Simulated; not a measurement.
## SiO₂: field-gradient calculation (part 1 of 2)

System: SiO₂ (P4₁2₁2, 36 atoms in the cell).
Method: DFT, PBE, plane waves, PAW, no spin polarisation.

Some settings of this run were made unusual or wrong on purpose. Figures and captions count atoms from 1; the log counts them from 0 in places.

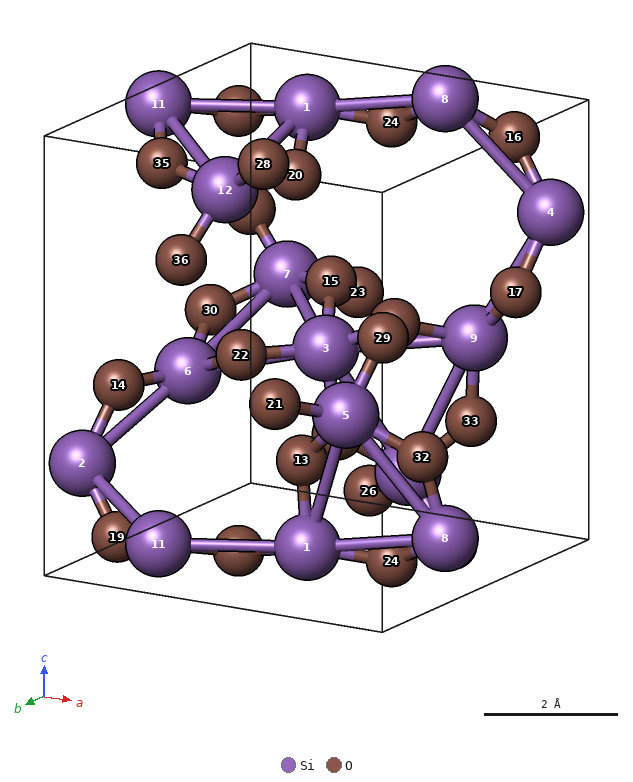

**Figure 1.** The input geometry (ball-and-stick view of the cell of the calculation, seen at an oblique angle; atoms are numbered from 1 in the order of the input).

**The input**
```yaml
crystal:
  lattice:
    - [5.9712, 0.0, 0.0]
    - [0.0, 5.9712, 0.0]
    - [0.0, 0.0, 6.896]
  atoms:
    - { symbol: Si, position: [0.4301096747, 0.4301096747, 0.0] }
    - { symbol: Si, position: [0.0698903253, 0.9301096747, 0.25] }
    - { symbol: Si, position: [0.5698903253, 0.5698903253, 0.5] }
    - { symbol: Si, position: [0.9301096747, 0.0698903253, 0.75] }
    - { symbol: Si, position: [0.3740961031, 0.152187799, 0.2344320562] }
    - { symbol: Si, position: [0.347812201, 0.8740961031, 0.4844320562] }
    - { symbol: Si, position: [0.6259038969, 0.847812201, 0.7344320562] }
    - { symbol: Si, position: [0.652187799, 0.1259038969, 0.9844320562] }
    - { symbol: Si, position: [0.8740961031, 0.347812201, 0.5155679438] }
    - { symbol: Si, position: [0.847812201, 0.6259038969, 0.2655679438] }
    - { symbol: Si, position: [0.1259038969, 0.652187799, 0.0155679438] }
    - { symbol: Si, position: [0.152187799, 0.3740961031, 0.7655679438] }
    - { symbol: O, position: [0.3704353298, 0.3588996299, 0.1746251381] }
    - { symbol: O, position: [0.1411003701, 0.8704353298, 0.4246251381] }
    - { symbol: O, position: [0.6295646702, 0.6411003701, 0.6746251381] }
    - { symbol: O, position: [0.8588996299, 0.1295646702, 0.9246251381] }
    - { symbol: O, position: [0.8704353298, 0.1411003701, 0.5753748619] }
    - { symbol: O, position: [0.6411003701, 0.6295646702, 0.3253748619] }
    - { symbol: O, position: [0.1295646702, 0.8588996299, 0.0753748619] }
    - { symbol: O, position: [0.3588996299, 0.3704353298, 0.8253748619] }
    - { symbol: O, position: [0.1511079951, 0.1301533217, 0.2263218185] }
    - { symbol: O, position: [0.3698466783, 0.6511079951, 0.4763218185] }
    - { symbol: O, position: [0.8488920049, 0.8698466783, 0.7263218185] }
    - { symbol: O, position: [0.6301533217, 0.3488920049, -0.0236781815] }
    - { symbol: O, position: [0.6511079951, 0.3698466783, 0.5236781815] }
    - { symbol: O, position: [0.8698466783, 0.8488920049, 0.2736781815] }
    - { symbol: O, position: [0.3488920049, 0.6301533217, 1.0236781815] }
    - { symbol: O, position: [0.1301533217, 0.1511079951, 0.7736781815] }
    - { symbol: O, position: [0.4246730537, 0.053828925, 0.3962916671] }
    - { symbol: O, position: [0.446171075, 0.9246730537, 0.6462916671] }
    - { symbol: O, position: [0.5753269463, 0.946171075, 0.8962916671] }
    - { symbol: O, position: [0.553828925, 0.0753269463, 0.1462916671] }
    - { symbol: O, position: [0.9246730537, 0.446171075, 0.3537083329] }
    - { symbol: O, position: [0.946171075, 0.5753269463, 0.1037083329] }
    - { symbol: O, position: [0.0753269463, 0.553828925, 0.8537083329] }
    - { symbol: O, position: [0.053828925, 0.4246730537, 0.6037083329] }
kpoints:
  mp_grid: { grid: [3, 3, 3] }
scf:
  occupations: { method: fermi_dirac, width: 0.02 }
  max_iter: 50
hamiltonian:
  xc: pbe
  pseudopotentials: { kind: paw }
output:
  forces: true
  stress: true
  populations: true
  efg: { quadrupole_moments_barn: { O: -0.02558 }, contact_densities: true }
```

Launch command:
```bash
dft run input.yaml --threads 4 --pin off --max-ram 8192MiB --backend cpu --events-out ev --progress --plain --runs-dir out
```

**The program's output**
```
Engine: dft, x86_64-unknown-linux-gnu
Pseudopotentials: kind: paw
Pseudopotential: Si, paw, valence charge 4, recommended cutoff 420 eV (normal), Si.paw
Pseudopotential: O, paw, valence charge 6, recommended cutoff 420 eV (normal), O.paw
Functional definition: PBE
  parameter kappa = 0.804
  parameter beta = 0.06672455060314922
  exchange = pbe_x(kappa = kappa, mu = beta*pi^2/3)
  correlation = pbe_c(beta = beta)
Crystal: 36 atoms, lattice volume = 245.878 Å³
Basis set: ecut = 420 eV, 4727 PW (Γ), exchange–correlation on 80×80×96 points (8 copies of the dense FFT grid, shifted against one another)
Bands: 132, of which v1, the nominal top of the filled ones, is band 96 counted from 1 (95 counted from 0)
Symmetry: 8 space group operations
Space group: P41212 (ITA 92), of the structure as read, at distance tolerance 6.3e-5 Å
k-points: 6 of 27
Non-local potential: Si, projectors of the file, l = 0: 2, l = 1: 2, l = 2: 2
Non-local potential: O, projectors of the file, l = 0: 2, l = 1: 2, l = 2: 1
PAW form: soft (Blöchl's): semilocal exchange-correlation on the pseudo side does not see the compensation charge
PAW one-centre angular grid: Si, 110 points (default); XC on 64 Gauss nodes
PAW one-centre angular grid: O, 110 points (default); XC on 64 Gauss nodes
Initial density: superposition of atomic densities (neutral atoms: chi_scale 0, normalization atom), corrected by the library's trained network
Initial wavefunctions: pseudopotential atomic-orbital guess
Functional: x = pbe(κ = 0.804, μ = 0.2195149727645171), c = pbe(β = 0.06672455060314922)
SCF iter   1: F=—  HF=-21076.655861 eV  |F-HF|=—  |Δ(HF+E_count)|=         —  Δρ=2.99e-2  dr2=1.23e0  ethr=1.77e-3  ⟨swp⟩=6.8  Hψ=4063  notcnv=0  defer=106
preconditioner: auto → Resta (q_TF=auto, 2.618 Å⁻¹)  ε∞=3.4  [insulator: Δε(μ)=5.600 eV  Ē_g=21.233 eV  σ=0.020 eV  W_gap=1.00  n_scr=80 (ndim 8)  ℏωp=32.8 eV  f_vac=0.051  D(μ)=0.00/eV (n_scr^D=0)  ε∞_Penn≈3.4]
SCF iter   2: F=—  HF=-21076.343977 eV  |F-HF|=—  |Δ(HF+E_count)|=   3.12e-1  Δρ=1.11e-2  dr2=1.73e-1  ethr=6.41e-4  ⟨swp⟩=3.0  Hψ=1523  notcnv=0  defer=181
SCF iter   3: F=—  HF=-21076.333512 eV  |F-HF|=—  |Δ(HF+E_count)|=   1.05e-2  Δρ=2.79e-3  dr2=1.42e-2  ethr=9.03e-5  ⟨swp⟩=2.2  Hψ=1040  notcnv=0  defer=181
SCF iter   4: F=—  HF=-21076.337962 eV  |F-HF|=—  |Δ(HF+E_count)|=   4.45e-3  Δρ=5.88e-4  dr2=7.77e-4  ethr=7.40e-6  ⟨swp⟩=2.0  Hψ=1078  notcnv=0  defer=181
SCF iter   5: F=—  HF=-21076.338647 eV  |F-HF|=—  |Δ(HF+E_count)|=   6.85e-4  Δρ=1.49e-4  dr2=4.38e-5  ethr=4.04e-7  ⟨swp⟩=2.0  Hψ=1085  notcnv=0  defer=181
SCF iter   6: F=—  HF=-21076.338874 eV  |F-HF|=—  |Δ(HF+E_count)|=   2.27e-4  Δρ=6.92e-5  dr2=7.82e-6  ethr=2.28e-8  ⟨swp⟩=2.0  Hψ=1251  notcnv=0  defer=181
SCF iter   7: F=—  HF=-21076.338874 eV  |F-HF|=—  |Δ(HF+E_count)|=   3.12e-7  Δρ=1.20e-5  dr2=2.17e-7  ethr=4.07e-9  ⟨swp⟩=2.0  Hψ=1091  notcnv=0  defer=181
SCF iter   8: F=-21076.338874 eV  HF=-21076.338875 eV  |F-HF|=8.89e-9  |Δ(HF+E_count)|=   2.13e-7  Δρ=3.89e-6  dr2=2.24e-8  ethr=5.21e-11  ⟨swp⟩=12.5  Hψ=4576  notcnv=0
SCF 1 converged in 8 iterations: F = -21076.338874 eV  dr2 = 2.24e-8
  greatest PAW one-centre occupation: 0.954 electrons in one spin orbital (limit 2), on the Si atom at site 3 (counted from 0), in its partial waves of l = 0
```

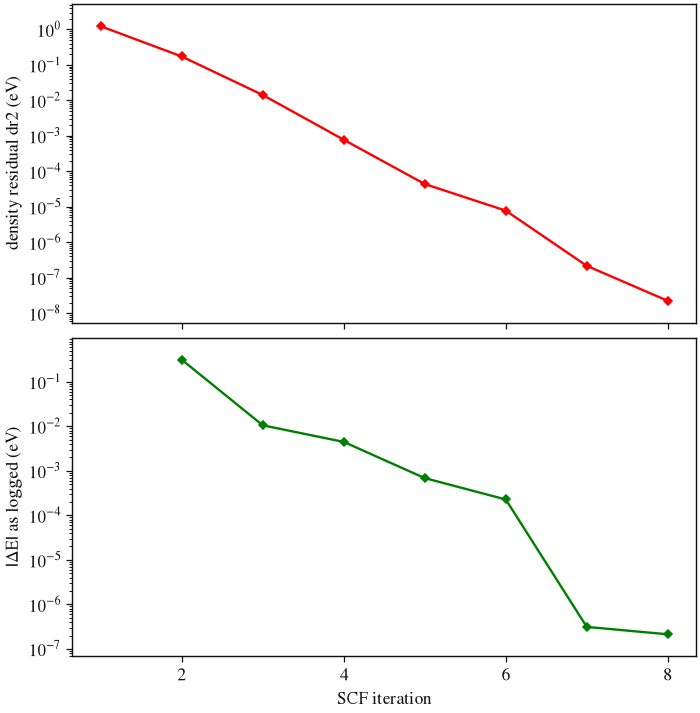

**Figure 2.** Convergence of the self-consistent field: density residual dr2 and size of the energy change against the SCF iteration. The residual falls at every step.

```
SCF converged after 8 iterations
Free energy (F): -21076.338874 eV
Harris-Foulkes:  -21076.338875 eV  (|F-HF|=8.89e-9)
Internal energy: -21076.338874 eV  (E = F + TS)
E sigma→0 (E₀):  -21076.338874 eV
Fermi energy:    13.733773 eV
--- Per-component energies (eV) ---
  E_band       = 326.157172
  E_kinetic    = 5534.022225
  E_local      = -10906.392059  (includes V_loc(G=0)·N_el)
  E_nonlocal   = 1768.494834
  E_hartree    = 4025.226258
  E_xc         = -2618.965038
  E_vxc        = -3056.651397  (∫ρ·V_xc dr)
  E_paw        = -10109.657164  (= ΣΔE_a)
  E_vpaw       = -1063.837510  (= ΣTr[D̂ρ^β])
  E_aug_tail   = 0.069363  (compensation charges beyond the density's cutoff)
  E_ewald      = -8769.137295
  E_smearing   = -0.000000  (= −TS)
  E_closure    = -0.000000  (closes the sum)
  Σ components = -21076.338874   (vs F -21076.338874, Δ=0.00e0)
--- Forces (eV/Å), atoms counted from 1 ---
  atom   1  Si     1.91918155     1.91918155    -0.00000000
  atom   2  Si    -1.91918155     1.91918155    -0.00000000
  atom   3  Si    -1.91918155    -1.91918155     0.00000000
  atom   4  Si     1.91918155    -1.91918155     0.00000000
  atom   5  Si    -3.44921914    -0.38943265    -0.85093829
  atom   6  Si     0.38943265    -3.44921914    -0.85093829
  atom   7  Si     3.44921914     0.38943265    -0.85093829
  atom   8  Si    -0.38943265     3.44921914    -0.85093829
  atom   9  Si    -3.44921914     0.38943265     0.85093829
  atom  10  Si     0.38943265     3.44921914     0.85093829
  atom  11  Si     3.44921914    -0.38943265     0.85093829
  atom  12  Si    -0.38943265    -3.44921914     0.85093829
  atom  13  O     -5.71971172    17.98930755    14.08038313
  atom  14  O    -17.98930755    -5.71971172    14.08038313
  atom  15  O      5.71971172   -17.98930755    14.08038313
  atom  16  O     17.98930755     5.71971172    14.08038313
  atom  17  O     -5.71971172   -17.98930755   -14.08038313
  atom  18  O    -17.98930755     5.71971172   -14.08038313
  atom  19  O      5.71971172    17.98930755   -14.08038313
  atom  20  O     17.98930755    -5.71971172   -14.08038313
  atom  21  O    -13.94885804    23.13552591    -3.33474719
  atom  22  O    -23.13552591   -13.94885804    -3.33474719
  atom  23  O     13.94885804   -23.13552591    -3.33474719
  atom  24  O     23.13552591    13.94885804    -3.33474719
  atom  25  O    -13.94885804   -23.13552591     3.33474719
  atom  26  O    -23.13552591    13.94885804     3.33474719
  atom  27  O     13.94885804    23.13552591     3.33474719
  atom  28  O     23.13552591   -13.94885804     3.33474719
  atom  29  O     14.54243530     8.46131832    12.27166902
  atom  30  O     -8.46131832    14.54243530    12.27166902
  atom  31  O    -14.54243530    -8.46131832    12.27166902
  atom  32  O      8.46131832   -14.54243530    12.27166902
  atom  33  O     14.54243530    -8.46131832   -12.27166902
  atom  34  O     -8.46131832   -14.54243530   -12.27166902
  atom  35  O    -14.54243530     8.46131832   -12.27166902
  atom  36  O      8.46131832    14.54243530   -12.27166902
  max |Σ_I F_I| component: 1.07e-14 eV/Å
--- Stress (GPa, compression-positive) ---
      454.690430       0.000000       0.000000
        0.000000     454.690430       0.000000
        0.000000       0.000000     432.081587
  P = ⅓ Tr σ = 447.1541 GPa (4471.541 kbar)
--- PAW observables at the nuclei: V_zz in 10²¹ V/m², potentials from the cell's mean, atoms counted from 1 ---
  atom   1  Si V_zz =   +11.315633   η = 0.4174   by run symmetry: allowed
            electrostatic potential = -1370.051740 V   contact ρ = 12809.063531 e/Å³
  atom   2  Si V_zz =   +11.315633   η = 0.4174   by run symmetry: allowed
            electrostatic potential = -1370.051740 V   contact ρ = 12809.063531 e/Å³
  atom   3  Si V_zz =   +11.315633   η = 0.4174   by run symmetry: allowed
            electrostatic potential = -1370.051740 V   contact ρ = 12809.063531 e/Å³
  atom   4  Si V_zz =   +11.315633   η = 0.4174   by run symmetry: allowed
            electrostatic potential = -1370.051740 V   contact ρ = 12809.063531 e/Å³
  atom   5  Si V_zz =   +13.140514   η = 0.3120   by run symmetry: allowed
            electrostatic potential = -1369.991855 V   contact ρ = 12808.585256 e/Å³
  atom   6  Si V_zz =   +13.140514   η = 0.3120   by run symmetry: allowed
            electrostatic potential = -1369.991855 V   contact ρ = 12808.585256 e/Å³
  atom   7  Si V_zz =   +13.140514   η = 0.3120   by run symmetry: allowed
            electrostatic potential = -1369.991855 V   contact ρ = 12808.585256 e/Å³
  atom   8  Si V_zz =   +13.140514   η = 0.3120   by run symmetry: allowed
            electrostatic potential = -1369.991855 V   contact ρ = 12808.585256 e/Å³
  atom   9  Si V_zz =   +13.140514   η = 0.3120   by run symmetry: allowed
            electrostatic potential = -1369.991855 V   contact ρ = 12808.585256 e/Å³
  atom  10  Si V_zz =   +13.140514   η = 0.3120   by run symmetry: allowed
            electrostatic potential = -1369.991855 V   contact ρ = 12808.585256 e/Å³
  atom  11  Si V_zz =   +13.140514   η = 0.3120   by run symmetry: allowed
            electrostatic potential = -1369.991855 V   contact ρ = 12808.585256 e/Å³
  atom  12  Si V_zz =   +13.140514   η = 0.3120   by run symmetry: allowed
            electrostatic potential = -1369.991855 V   contact ρ = 12808.585256 e/Å³
  atom  13  O  V_zz =    +7.827376   η = 0.3254   by run symmetry: allowed   C_q = -4.8414 MHz
            electrostatic potential = -630.084376 V   contact ρ = 2155.638296 e/Å³
  atom  14  O  V_zz =    +7.827376   η = 0.3254   by run symmetry: allowed   C_q = -4.8414 MHz
            electrostatic potential = -630.084376 V   contact ρ = 2155.638296 e/Å³
  atom  15  O  V_zz =    +7.827376   η = 0.3254   by run symmetry: allowed   C_q = -4.8414 MHz
            electrostatic potential = -630.084376 V   contact ρ = 2155.638296 e/Å³
  atom  16  O  V_zz =    +7.827376   η = 0.3254   by run symmetry: allowed   C_q = -4.8414 MHz
            electrostatic potential = -630.084376 V   contact ρ = 2155.638296 e/Å³
  atom  17  O  V_zz =    +7.827376   η = 0.3254   by run symmetry: allowed   C_q = -4.8414 MHz
            electrostatic potential = -630.084376 V   contact ρ = 2155.638296 e/Å³
  atom  18  O  V_zz =    +7.827376   η = 0.3254   by run symmetry: allowed   C_q = -4.8414 MHz
            electrostatic potential = -630.084376 V   contact ρ = 2155.638296 e/Å³
  atom  19  O  V_zz =    +7.827376   η = 0.3254   by run symmetry: allowed   C_q = -4.8414 MHz
            electrostatic potential = -630.084376 V   contact ρ = 2155.638296 e/Å³
  atom  20  O  V_zz =    +7.827376   η = 0.3254   by run symmetry: allowed   C_q = -4.8414 MHz
            electrostatic potential = -630.084376 V   contact ρ = 2155.638296 e/Å³
  atom  21  O  V_zz =    +6.106587   η = 0.6814   by run symmetry: allowed   C_q = -3.7771 MHz
            electrostatic potential = -630.187113 V   contact ρ = 2155.455153 e/Å³
  atom  22  O  V_zz =    +6.106587   η = 0.6814   by run symmetry: allowed   C_q = -3.7771 MHz
            electrostatic potential = -630.187113 V   contact ρ = 2155.455153 e/Å³
  atom  23  O  V_zz =    +6.106587   η = 0.6814   by run symmetry: allowed   C_q = -3.7771 MHz
            electrostatic potential = -630.187113 V   contact ρ = 2155.455153 e/Å³
  atom  24  O  V_zz =    +6.106587   η = 0.6814   by run symmetry: allowed   C_q = -3.7771 MHz
```

The run behind this (36 atoms in its input) took 5.5 s on 4 threads of Intel Xeon 6975P-C (Granite Rapids), with a peak memory of 1 GiB. The host was shared, and the program was a development build.
